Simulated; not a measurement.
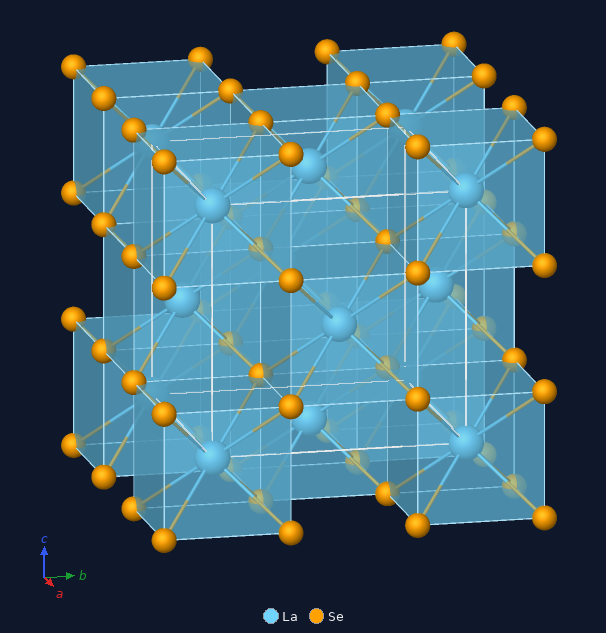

The image is a polyhedral drawing of a crystal, viewed slightly off an axis. The conventional unit cell is drawn as a box. Some neighbours outside the box are added.

LaSe$_{2}$, fluorite (CaF₂ type), space group Fm-3m (No. 225), a = 7.143 Å, b = 7.143 Å, c = 7.143 Å, α = 90.00°, β = 90.00°, γ = 90.00°. Its origin is a structure type filled with these elements by a generator (whether the compound takes this form wasn't checked). Earlier steps of the study may have refined or changed the cell and positions. The program was used for an electronic-structure calculation on it.

This one geometry was computed with an electronic-structure code (DFT, plane waves, PAW) at five levels of theory: r2SCAN, PBE, PBEsol, PBE with spin-orbit coupling and LDA.

Which level gives the highest pressure at this volume, and what does that say about its equilibrium volume?

Answer. Highest: r2SCAN (-0.2 GPa), PBE (0.0 GPa) and PBE with spin-orbit coupling (0.0 GPa), which points to the largest equilibrium volume. Lowest, with the smallest volume: LDA (-4.0 GPa). Levels within 0.5 GPa of each other can't be told apart.

How does the band gap change with the level of theory?

Answer. All levels give a metal.

Collect the results in a table.

Answer.
| level | cutoff (eV) | k-mesh of the run's cell | gap (eV) | pressure (GPa) |
| --- | --- | --- | --- | --- |
| r2SCAN | 500 | 8×8×8 | metal | -0.2 |
| PBE | 420 | 8×8×8 | metal | 0.0 |
| PBEsol | 420 | 8×8×8 | metal | -2.6 |
| PBE with spin-orbit coupling | 420 | 8×8×8 | metal | 0.0 |
| LDA | 420 | 8×8×8 | metal | -4.0 |

Gaps are taken on the k-mesh, the band path or extra points of each run.

Wall times with 3 atoms in the input: LDA single point, 2.9 s; PBEsol single point, 3.4 s; r2SCAN single point, 7.5 s; PBE single point, 14 s; PBE single point with spin-orbit coupling, 24 s. They ran on 2 threads of Arm Neoverse V1. Launch command: `dft run input.yaml --threads 2 --pin off --max-ram 2662MiB --backend cpu --events-out ev --progress --plain --runs-dir out`. The times give a sense of scale, and aren't a controlled comparison. The hosts were shared with other jobs. The program was a development build.
